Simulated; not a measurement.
## Run report: NaYbS$_{2}$, geometry relaxation (part 2 of 2)

Continued. System: NaYbS$_{2}$ (R-3m, 4 atoms in the cell). Method: DFT RPBE+U, scalar-relativistic, plane waves, PAW, Ueff = 6 eV on Yb f; cutoff 420 eV, 8×8×8 k-mesh, Gaussian smearing of 0.05 eV, collinear spins. The run did not end well. It belongs to a series of runs on one base structure; here: volume × 1.02.

Geometry of the input (Å; fractional positions):
```
2.0141  1.1628  6.7638
-2.0141  1.1628  6.7638
0.0000  -2.3256  6.7638
Na 0.5000  0.5000  0.5000
Yb 0.0000  0.0000  0.0000
S  0.2600  0.2600  0.2600
S  0.7400  0.7400  0.7400
```

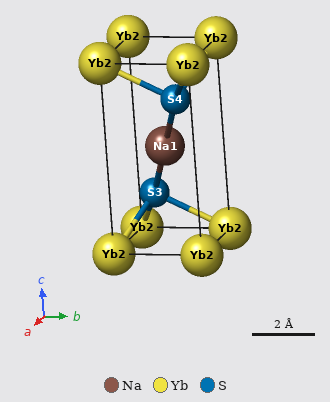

*The geometry at step 1 of the log (ball-and-stick view of the reduced cell, seen slightly off an axis; atoms are numbered from 1 in the order of the input).*

The program's output, continued:
```
SCF iter   1: F=—  HF=-17112.740944 eV  |F-HF|=—  |Δ(HF+E_count)|=         —  Δρ=4.42e-4 (↑3.90e-4 ↓4.42e-4)  dr2=2.85e-3  dr2_m=1.19e-5  M=0.999 μB ∫|m|=1.023 μB  β_m=0.30  ethr=6.35e-6  ⟨swp⟩=1.3  Hψ=15995  notcnv=0
preconditioner: auto → Kerker (q_TF=auto, 2.409 Å⁻¹)  [metal: Δε(μ)=0.057 eV  Ē_g=14.922 eV  σ=0.050 eV  W_gap=0.45  n_scr=28 (ndim 8)  ℏωp=24.4 eV  f_vac=0.070  D(μ)=0.68/eV (n_scr^D=2)]
spin=Collinear: Kerker preconditioning applied to the charge; magnetization (m = ρ↑ − ρ↓) channel mixes plain (no charge-response kernel on spin).
SCF iter   2: F=—  HF=-17112.740798 eV  |F-HF|=—  |Δ(HF+E_count)|=   1.46e-4  Δρ=4.58e-4 (↑3.15e-4 ↓4.58e-4)  dr2=1.57e-3  dr2_m=2.87e-5  M=0.999 μB ∫|m|=1.024 μB  β_m=0.31  ethr=6.34e-6  ⟨swp⟩=1.0  Hψ=3640  notcnv=0
preconditioner: auto → Resta (q_TF=auto, 2.409 Å⁻¹)  ε∞=3.7  [insulator: Δε(μ)=0.069 eV  Ē_g=14.921 eV  σ=0.050 eV  W_gap=0.55  n_scr=28 (ndim 8)  ℏωp=24.4 eV  f_vac=0.070  D(μ)=0.55/eV (n_scr^D=2)  ε∞_Penn≈3.7]
spin=Collinear: Resta preconditioning applied to the charge; magnetization (m = ρ↑ − ρ↓) channel mixes plain (no charge-response kernel on spin).
SCF iter   3: F=—  HF=-17112.740615 eV  |F-HF|=—  |Δ(HF+E_count)|=   1.84e-4  Δρ=6.26e-4 (↑2.23e-4 ↓6.26e-4)  dr2=1.62e-3  dr2_m=5.61e-5  M=0.999 μB ∫|m|=1.023 μB  β_m=0.24  ethr=3.48e-6  ⟨swp⟩=2.0  Hψ=4740  notcnv=0
SCF iter   4: F=—  HF=-17112.740429 eV  |F-HF|=—  |Δ(HF+E_count)|=   1.85e-4  Δρ=3.60e-4 (↑9.56e-5 ↓3.60e-4)  dr2=1.89e-4  dr2_m=3.05e-5  M=1.000 μB ∫|m|=1.024 μB  β_m=0.44  ethr=3.48e-6  ⟨swp⟩=1.4  Hψ=3707  notcnv=0
SCF iter   5: F=—  HF=-17112.740403 eV  |F-HF|=—  |Δ(HF+E_count)|=   2.64e-5  Δρ=1.44e-4 (↑3.54e-5 ↓1.44e-4)  dr2=2.21e-5  dr2_m=4.21e-6  M=0.999 μB ∫|m|=1.024 μB  β_m=0.59  ethr=4.21e-7  ⟨swp⟩=2.0  Hψ=5082  notcnv=0
SCF iter   6: F=—  HF=-17112.740401 eV  |F-HF|=—  |Δ(HF+E_count)|=   1.71e-6  Δρ=1.53e-5 (↑1.53e-5 ↓1.52e-5)  dr2=6.74e-7  dr2_m=1.23e-8  M=0.999 μB ∫|m|=1.024 μB  β_m=0.67  ethr=4.90e-8  ⟨swp⟩=2.4  Hψ=6445  notcnv=0
SCF iter   7: F=—  HF=-17112.740402 eV  |F-HF|=—  |Δ(HF+E_count)|=   3.37e-7  Δρ=2.82e-5 (↑6.06e-6 ↓2.82e-5)  dr2=1.03e-6  dr2_m=1.34e-7  M=0.999 μB ∫|m|=1.024 μB  β_m=0.67  ethr=8.89e-10  ⟨swp⟩=6.0  Hψ=16439  notcnv=0
Mixer restart at iter 7: flushing history
SCF iter   8: F=—  HF=-17112.740404 eV  |F-HF|=—  |Δ(HF+E_count)|=         —  Δρ=5.81e-6 (↑5.81e-6 ↓5.11e-6)  dr2=1.22e-7  dr2_m=2.08e-9  M=0.999 μB ∫|m|=1.024 μB  β_m=0.67  ethr=1.50e-9  ⟨swp⟩=1.0  Hψ=3640  notcnv=0
SCF iter   9: F=—  HF=-17112.740457 eV  |F-HF|=—  |Δ(HF+E_count)|=   5.30e-5  Δρ=4.36e-4 (↑3.87e-6 ↓4.36e-4)  dr2=2.02e-4  dr2_m=4.15e-5  M=1.000 μB ∫|m|=1.024 μB  β_m=0.79  ethr=2.71e-10  ⟨swp⟩=4.4  Hψ=12689  notcnv=0  recentre
SCF iter  10: F=—  HF=-17112.740471 eV  |F-HF|=—  |Δ(HF+E_count)|=   1.38e-5  Δρ=5.21e-4 (↑4.05e-6 ↓5.21e-4)  dr2=2.89e-4  dr2_m=5.88e-5  M=1.000 μB ∫|m|=1.024 μB  β_m=0.25  ethr=2.71e-10  ⟨swp⟩=2.0  Hψ=4436  notcnv=0
SCF iter  11: F=—  HF=-17112.740451 eV  |F-HF|=—  |Δ(HF+E_count)|=   1.94e-5  Δρ=1.91e-4 (↑1.10e-5 ↓1.91e-4)  dr2=3.66e-5  dr2_m=8.37e-6  M=1.000 μB ∫|m|=1.024 μB  β_m=0.50  ethr=2.71e-10  ⟨swp⟩=3.0  Hψ=9286  notcnv=0
SCF iter  12: F=—  HF=-17112.740472 eV  |F-HF|=—  |Δ(HF+E_count)|=   2.09e-5  Δρ=2.72e-5 (↑8.09e-6 ↓2.72e-5)  dr2=8.43e-7  dr2_m=2.05e-7  M=1.000 μB ∫|m|=1.024 μB  β_m=0.90  ethr=2.71e-10  ⟨swp⟩=3.9  Hψ=10298  notcnv=0
SCF iter  13: F=—  HF=-17112.740480 eV  |F-HF|=—  |Δ(HF+E_count)|=   8.07e-6  Δρ=5.67e-5 (↑9.47e-6 ↓5.67e-5)  dr2=4.26e-6  dr2_m=5.02e-7  M=1.000 μB ∫|m|=1.024 μB  β_m=0.81  ethr=2.71e-10  ⟨swp⟩=3.3  Hψ=9676  notcnv=0
iter 14 did not close the SCF: its close was put off for a magnetic moment that had not settled (scf_convergence_deferred on its scf_iter line)
SCF iter  14: F=-17112.740480 eV  HF=-17112.740480 eV  |F-HF|=9.81e-8  |Δ(HF+E_count)|=   3.41e-7  Δρ=1.17e-5 (↑2.33e-6 ↓1.17e-5)  dr2=1.86e-7  dr2_m=3.09e-8  M=1.000 μB ∫|m|=1.024 μB  β_m=0.91  ethr=2.71e-10  ⟨swp⟩=3.3  Hψ=15364  notcnv=0
SCF iter  15: F=—  HF=-17112.740480 eV  |F-HF|=—  |Δ(HF+E_count)|=   1.92e-7  Δρ=1.80e-5 (↑2.43e-6 ↓1.80e-5)  dr2=3.39e-7  dr2_m=5.62e-8  M=1.000 μB ∫|m|=1.024 μB  β_m=0.95  ethr=2.71e-10  ⟨swp⟩=2.4  Hψ=13716  notcnv=0
SCF iter  16: F=-17112.740480 eV  HF=-17112.740480 eV  |F-HF|=5.58e-8  |Δ(HF+E_count)|=   5.22e-8  Δρ=7.21e-6 (↑1.02e-6 ↓7.21e-6)  dr2=8.13e-8  dr2_m=9.42e-9  M=1.000 μB ∫|m|=1.024 μB  ethr=2.71e-10  ⟨swp⟩=4.4  Hψ=13410  notcnv=0
SCF 2 converged in 16 iterations: F = -17112.740480 eV  dr2 = 8.13e-8
relax step   2: F+E_penalty+E_count = -17112.74048006 eV  Δ(F+E_penalty+E_count) = -3.116e-4 eV  max|allowed force component| = 9.153e-2 eV/Å  Δτ_max = 0.0256 Å  P = -0.545 GPa  Ω = 95.044 Å³  energy of the carried Pulay correction = +2.616e-16 eV  fix = [volume]  reactions: volume -0.545 GPa  (16 SCF iters, dr2 threshold 4.00e-7 eV, accepted)
```

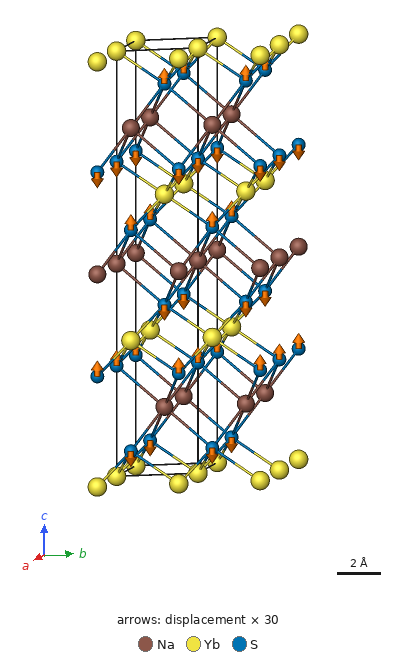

*The starting structure with the displacements as orange arrows, magnified 30 times (ball-and-stick view of the cell 3 times as large as that of the calculation, set on its symmetry axes, repeated 2 × 2 × 1, seen slightly off an axis).*

The run was cut off at its time limit before it had confirmed the relaxation, so the last structure need not be the relaxed one. Over 1 geometry step the energy falls by 0.1 meV per atom. Largest force component: 0.098 eV/Å at the start, 0.092 eV/Å at the end. Pressure: −0.95 GPa at the start and −0.54 GPa at the end. The largest moves relative to the cell, 0.026 Å, are those of S3 and S4. Na and Yb stay in place. The drawn cell changes at constant volume: a = b 4.028 → 4.026 Å (0.0 %), c 20.291 → 20.310 Å (+0.1 %). Among the contacts that change: Na1–S3 2.999 → 3.015 Å, Yb2–S3 2.761 → 2.747 Å. The space group stays R-3m (No. 166). (Atoms are counted from 1 in the order of the input.)

```
Step cancelled. What follows is not a result of the run: it is the report of the last solve that finished, which converged after 16 SCF iterations.
Magnetization: 0.9996 μB (22.9998 up, 22.0002 down)
Absolute magnetization: 1.0221 μB (∫|ρ↑−ρ↓|, with the PAW one-centre terms)
Spin contamination: 0.0005 ħ² per cell (⟨S²⟩ above its minimum at these occupations)
Per-site moments (μB) at R_I (Å): [(0.0024179371470952325, 1.243822398106243), (0.8585473013032252, 1.133300029893973), (0.050972338113003814, 1.1333000298939733), (0.05097233811300375, 1.133300029893973)]
Free energy (F): -17112.740480 eV
Harris-Foulkes:  -17112.740480 eV  (|F-HF|=5.58e-8)
Internal energy: -17112.739950 eV  (E = F + TS)
E sigma→0 (E₀):  -17112.740215 eV
Entropy (-TS):   -0.000530 eV (-0.132 meV/atom)
Fermi energy:    6.216522 eV
--- Per-component energies (eV) ---
  E_band       = -349.374180
  E_kinetic    = 703.529666
  E_local      = -8787.849329  (includes V_loc(G=0)·N_el)
  E_nonlocal   = 674.117609
  E_hartree    = 3714.675867
  E_xc         = -406.757252
  E_vxc        = -440.005240  (∫ρ·V_xc dr)
  E_hubbard    = 0.469322  (on-site DFT+U / exact-exchange correction)
  E_vhub       = -38.461528  (the Hubbard potential's part of the band-sum identity)
  E_paw        = -8812.787839  (= ΣΔE_a)
  E_vpaw       = 109.971615  (= ΣTr[D̂ρ^β])
  E_aug_tail   = -0.000034  (compensation charges beyond the density's cutoff)
  E_ewald      = -4197.893767
  E_core_change = -0.244194  (= ΣΔE_core)
  E_smearing   = -0.000530  (= −TS)
  E_closure    = -0.000000  (closes the sum)
  Σ components = -17112.740480   (vs F -17112.740480, Δ=0.00e0)
--- Specified on-site occupations, and those of the state reported ---
  electrons in the specified blocks: 13.1239 specified, 13.1334 found
  site 1 (l=f) ↓: largest change of an orbital's occupation 0.0095; electrons 6.1382 specified, 6.1475 found; spectral distance 0.0092
  site 1 (l=f) ↑: largest change of an orbital's occupation 0.0000; electrons 6.9858 specified, 6.9859 found; spectral distance 0.0001
--- Forces (eV/Å), atoms counted from 1 ---
  atom   1  Na    -0.00000000     0.00000000     0.00000000
  atom   2  Yb     0.00000000     0.00000000    -0.00000000
  atom   3  S     -0.00000000     0.00000000    -0.09152626
  atom   4  S      0.00000000    -0.00000000     0.09152626
  max |Σ_I F_I| component: 2.31e-18 eV/Å
--- Stress (GPa, compression-positive) ---
       -0.643426       0.000000       0.000000
        0.000000      -0.643426      -0.000000
        0.000000      -0.000000      -0.369556
  P = ⅓ Tr σ = -0.5521 GPa (-5.521 kbar)
--- Band table (eV; the first three rows and the last of 130) ---
  k-point 0 ↑: bands = ["-46.5632", "-44.7771", "-18.3735", "-18.3353", "-18.3353", "-16.5267", "-16.5267", "-16.5175", "-5.4528", "-4.5673", "-0.7960", "0.2011", "0.2218", "0.2218", "0.3283", "0.3372", "0.3372", "2.9095", "4.5755", "4.5755", "5.9595", "6.1467", "6.1467", "9.8335", "10.2716", "10.2716", "10.6445", "11.6663"]
  k-point 1 ↑: bands = ["-46.5628", "-44.7771", "-18.3696", "-18.3536", "-18.3392", "-16.5287", "-16.5272", "-16.5171", "-5.3478", "-4.5771", "-0.7995", "0.1951", "0.2224", "0.2238", "0.3306", "0.3352", "0.3393", "3.0740", "4.3575", "4.6182", "5.5056", "5.9731", "6.0178", "10.0476", "10.5066", "10.5816", "10.8011", "11.6152"]
  k-point 2 ↑: bands = ["-46.5618", "-44.7770", "-18.3976", "-18.3596", "-18.3487", "-16.5334", "-16.5282", "-16.5162", "-5.0867", "-4.5964", "-0.8076", "0.1809", "0.2278", "0.2281", "0.3334", "0.3370", "0.3450", "3.4395", "4.0704", "4.4497", "4.7021", "5.6432", "5.8263", "9.7421", "10.9442", "11.2416", "11.5276", "12.3634"]
  k-point 64 ↓: bands = ["-46.1861", "-44.7764", "-18.1440", "-18.0665", "-18.0665", "-16.5262", "-16.5262", "-16.5175", "-5.3006", "-4.5925", "0.5632", "0.5926", "0.5926", "0.9705", "0.9793", "0.9793", "3.6560", "4.6594", "4.6594", "4.6952", "6.1255", "6.1255", "6.4116", "10.1909", "10.3047", "10.3047", "11.7049", "12.5826"]
End of that report.
Error: SIGTERM received: cancelled by the caller after 2 completed ionic steps
```

Trajectory as extended XYZ (Å, eV, eV/Å), 2 frames, from step=1 to step=2:
```
4
Lattice="2.0141 1.1628 6.7638 -2.0141 1.1628 6.7638 0.0000 -2.3256 6.7638" Properties=species:S:1:pos:R:3:forces:R:3 step=1 energy=-17112.74017 pressure_GPa=-0.95
Na    0.0000    0.0000   10.1457    0.0000   0.0000   0.0000
Yb    0.0000    0.0000    0.0000    0.0000   0.0000   0.0000
S     0.0000    0.0000    5.2751    0.0000   0.0000   0.0981
S     0.0000    0.0000   15.0163    0.0000   0.0000  -0.0981
4
Lattice="2.0132 1.1623 6.7699 -2.0132 1.1623 6.7699 0.0000 -2.3246 6.7699" Properties=species:S:1:pos:R:3:forces:R:3 step=2 energy=-17112.74048 pressure_GPa=-0.54
Na    0.0000    0.0000   10.1548    0.0000   0.0000   0.0000
Yb    0.0000    0.0000    0.0000    0.0000   0.0000   0.0000
S     0.0000    0.0000    5.3055    0.0000   0.0000  -0.0915
S     0.0000    0.0000   15.0041    0.0000   0.0000   0.0915
```

Outcome:

- outcome: stopped at the time limit
- space group (tolerance 0.01 Å): R-3m (166)
- final cell: a = 7.158 Å, b = 7.158 Å, c = 7.158 Å, α = 32.67°, β = 32.67°, γ = 32.67°
- wall time: 27 s (CPU time 84 s)
- peak memory: 0.73 GiB

The run was cut off by its time limit, so the output is incomplete.
